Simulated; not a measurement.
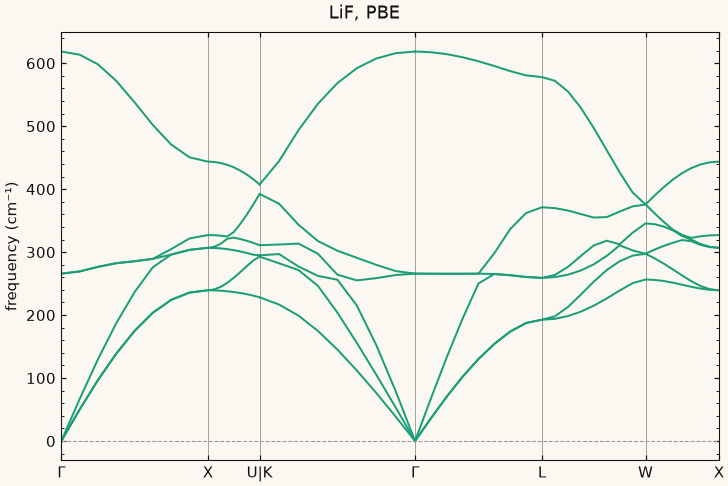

The picture above shows the phonon dispersion along Γ–X–U|K–Γ–L–W–X for LiF, space group Fm-3m (No. 225) (cell built by us, not taken from a database). Imaginary frequencies are drawn as negative.

Structure:
```
CELL_PARAMETERS angstrom
0.00000 2.03401 2.03401
2.03401 0.00000 2.03401
2.03401 2.03401 0.00000
ATOMIC_POSITIONS crystal
Li 0.00000 0.00000 0.00000
F 0.50000 0.50000 0.50000
```

How it was computed, with an electronic-structure code: harmonic phonon frequencies at points of high symmetry, interpolated from the force constants of a q mesh with the long-range term in polar insulators, imaginary frequencies are negative; plane waves with PAW datasets, Γ-centred k mesh. Level: PBE, no spin polarisation.

```json
{"setting": "wave cutoff", "value": "420 eV"}
{"setting": "k mesh", "value": "12×12×12"}
{"setting": "occupations", "value": "fixed"}
{"setting": "pressure", "value": "0 GPa"}
{"setting": "phonon method", "value": "linear response"}
{"setting": "q mesh", "value": "4×4×4"}
```

This calculation gives: highest frequency on the path 618.6 cm⁻¹ and lowest frequency at U 228.2 cm⁻¹.

Now F is replaced by Br on all its sites, which gives LiBr in the same structure (cell of 20.92 Å³/atom against 8.42). The second calculation uses k mesh 8×8×8. Predict the effect.

The highest frequency on the path falls from 618.6 to 345.3 cm⁻¹ (−44 %) and the lowest frequency at U falls from 228.2 to 75.7 cm⁻¹ (−67 %).

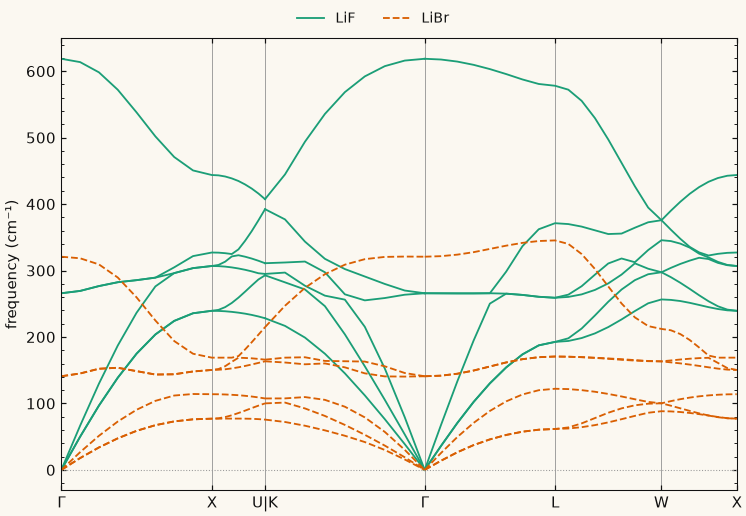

The two results together.

Time and hardware: of two timed runs behind this (PBE phonon), the shorter needed 2.1 min of wall time and the longer 2.6 min, on one thread of Arm Neoverse V1 or Arm Neoverse V2. Launch command: `dft run input.yaml --threads 1 --pin off --max-ram 2560MiB --backend cpu --events-out ev --progress --plain --runs-dir out`. The hosts were shared, and the program was a development build.
